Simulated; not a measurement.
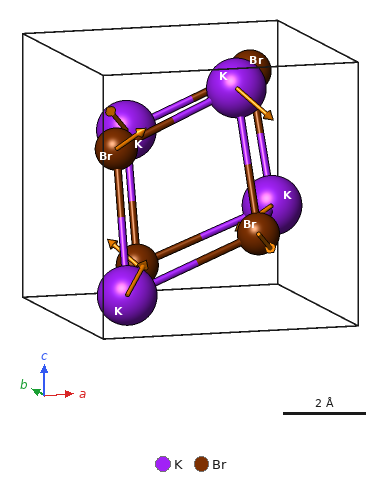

This is a relaxation of crystalline KBr (built on the FeSi-198 type type). The starting structure is drawn; orange arrows show the displacements (the part carried along by the change of the cell is left out), at their true length.

Style: ball-and-stick. Shown: the cell of the calculation, slightly off an axis.

All numbers below come from DFT, PBEsol, plane waves, PAW.

Input
```yaml
crystal:
  lattice:
    - [6.58908194, 0.0, 0.0]
    - [0.0, 6.58908194, 0.0]
    - [0.0, 0.0, 6.58908194]
  atoms:
    - { symbol: K, position: [0.86308769, 0.63691231, 0.36308769] }
    - { symbol: K, position: [0.63691231, 0.36308769, 0.86308769] }
    - { symbol: K, position: [0.36308769, 0.86308769, 0.63691231] }
    - { symbol: K, position: [0.13691231, 0.13691231, 0.13691231] }
    - { symbol: Br, position: [0.15869827, 0.34130173, 0.65869827] }
    - { symbol: Br, position: [0.34130173, 0.65869827, 0.15869827] }
    - { symbol: Br, position: [0.65869827, 0.15869827, 0.34130173] }
    - { symbol: Br, position: [0.84130173, 0.84130173, 0.84130173] }
kpoints:
  mp_grid: { grid: [4, 4, 4] }
hamiltonian:
  xc: pbesol
scf:
  occupations: { method: fermi_dirac, width: 0.03 }
relax:
  f_tol: 0.01
  cell: {}
  max_steps: 120
```

Launched with:
```bash
dft run input.yaml --threads 2 --pin off --max-ram 20275MiB --backend cpu --events-out ev --progress --plain --runs-dir out
```

**Describe the change and its energy.**

The largest moves relative to the cell, 1.28 Å, are those of K1, K2, K3 and K4. K1 goes along [−1 1 −1]. Largest moves by element: K 1.28 Å, Br 1.04 Å. The drawn cell changes as follows: a = b = c 6.589 → 6.550 Å (−0.6 %); the volume changes by −1.8 %. Near-neighbour distances that change, for instance: K1–Br5 3.374 → 5.671 Å, K1–Br6 3.695 → 3.275 Å, K1–Br6 (another image) 3.430 → 3.275 Å. Near contacts open: K1–Br5 (3.37 → 5.67 Å), K2–Br6 (3.37 → 5.67 Å), K3–Br7 (3.37 → 5.67 Å), K4–Br8 (3.37 → 5.67 Å). Bond angles that change, for instance: Br5–K2–Br5 135.2° → 180.0°, K1–Br7–K1 135.2° → 180.0°, K1–Br7–K2 114.6° → 90.0°. The space group (tolerance 0.01 Å) goes from P2_13 (No. 198) to Fm-3m (No. 225). Over 9 accepted moves (11 points after the start) the energy falls by 170 meV per atom. Largest force component: 0.13 eV/Å at the start, 0.00058 eV/Å at the end. Pressure: −1.51 GPa at the start and 0.00 GPa at the end. The line search rejected the trial step at point 9 of the run, counted from 0. The SCF was repeated once at an unchanged geometry on a basis and grid sized afresh for the cell, which shifted the energy by less than 0.05 meV per atom at most. The run took 30 s on 2 threads of AMD EPYC 7R13 Processor (Zen 3), with other jobs on the host, peak memory 0.7 GiB.
